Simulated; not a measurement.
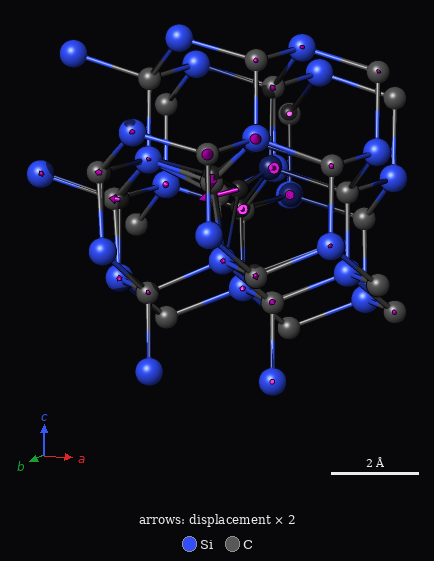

A relaxation of a defect cell of composition Si₄₈C₄₉ (cell charge −2). The starting structure is drawn faded, the final one solid; purple arrows show the displacements, magnified 2 times.

A ball-and-stick model of the atoms within 5.0 Å of the atom that moves most (axes of the cell of the calculation (origin shifted)), seen from a free direction.

Method: DFT, PBEsol, PAW, plane waves. Settings: plane-wave cutoff 420 eV; k-point mesh 1 × 1 × 1; mesh shifted by (0.25, 0.25, 0.25); no spin polarisation; atoms relaxed in a fixed cell; force threshold 0.03 eV/Å; at most 80 steps.

> Atoms of which element are displaced furthest, and by how much?

Carbon: up to 0.49 Å, against 0.23 Å for silicon.

> What happened in the run?

After 6 geometry steps the energy has fallen by 16.787 eV per cell of the calculation. Largest force component: 52 eV/Å at the start, 0.03 eV/Å at the end. The largest move is that of a C atom, 0.49 Å roughly along [−3 1 −1]. By element the largest moves are C 0.49 Å, Si 0.23 Å. The lattice vectors keep their values. Some distances before and after: C–Si 1.188 → 1.735 Å, Si–Si 3.091 → 3.514 Å, C–Si 2.503 → 2.903 Å, C–Si 2.222 → 1.846 Å. New near contacts form, among them: C–Si (2.22 → 1.85 Å). Bond angles that change, for instance: Si–C–C 108.1° → 127.0°, Si–C–Si 143.7° → 125.2°, Si–C–C 138.1° → 123.7°. Cost: 5.3 s on 1 × NVIDIA GB200 with 8 threads of Arm Neoverse-V2, peak memory 1.9 GiB.

Limits of the set-up: the cell is charged, on a uniform background, and energies carry no finite-size correction.
